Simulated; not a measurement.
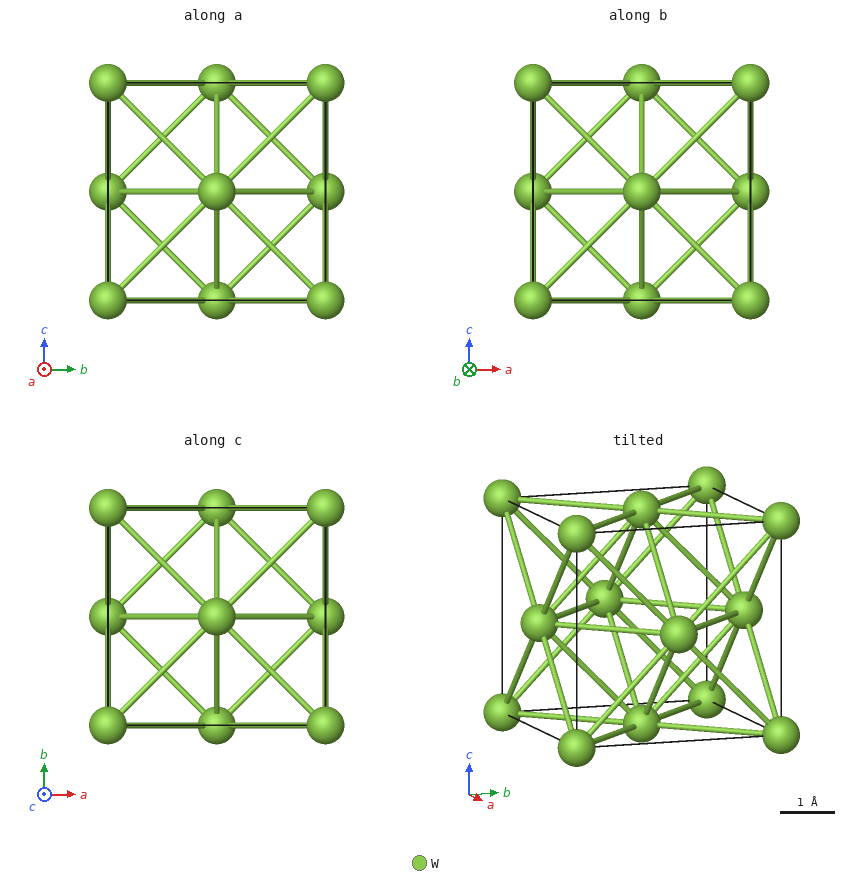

Structure drawing (ball-and-stick), viewed along the a axis, along the b axis, along the c axis and slightly off an axis. The conventional unit cell is drawn as a box.

Lattice parameters: a = 4.0960 Å, b = 4.0960 Å, c = 4.0960 Å, α = 90.000°, β = 90.000°, γ = 90.000°.

Question: Express the structure as a CIF in P1 with every atom of the cell.

Answer:
```cif
data_structure
_symmetry_space_group_name_H-M 'P 1'
_symmetry_Int_Tables_number 1
_cell_length_a 4.0960
_cell_length_b 4.0960
_cell_length_c 4.0960
_cell_angle_alpha 90.000
_cell_angle_beta 90.000
_cell_angle_gamma 90.000
_cell_volume 68.72
loop_
_atom_site_label
_atom_site_type_symbol
_atom_site_fract_x
_atom_site_fract_y
_atom_site_fract_z
_atom_site_occupancy
W1 W 0.0000 0.0000 0.0000 1
W2 W 0.0000 0.5000 0.5000 1
W3 W 0.5000 0.0000 0.5000 1
W4 W 0.5000 0.5000 0.0000 1
```

The model was built from a structure type filled with this element by a generator (whether the element takes this form wasn't checked). Earlier steps of the study may have refined or changed the cell and positions. It was run through an electronic-structure code as a DFT input.

At this level of theory the cell isn't at rest (stretched, at -11 GPa), so its distances can differ from those at equilibrium, the more so the softer the solid.

The PBE single point behind this took 0.3 s of wall time on 4 threads (processor not recorded). The program was a development build.
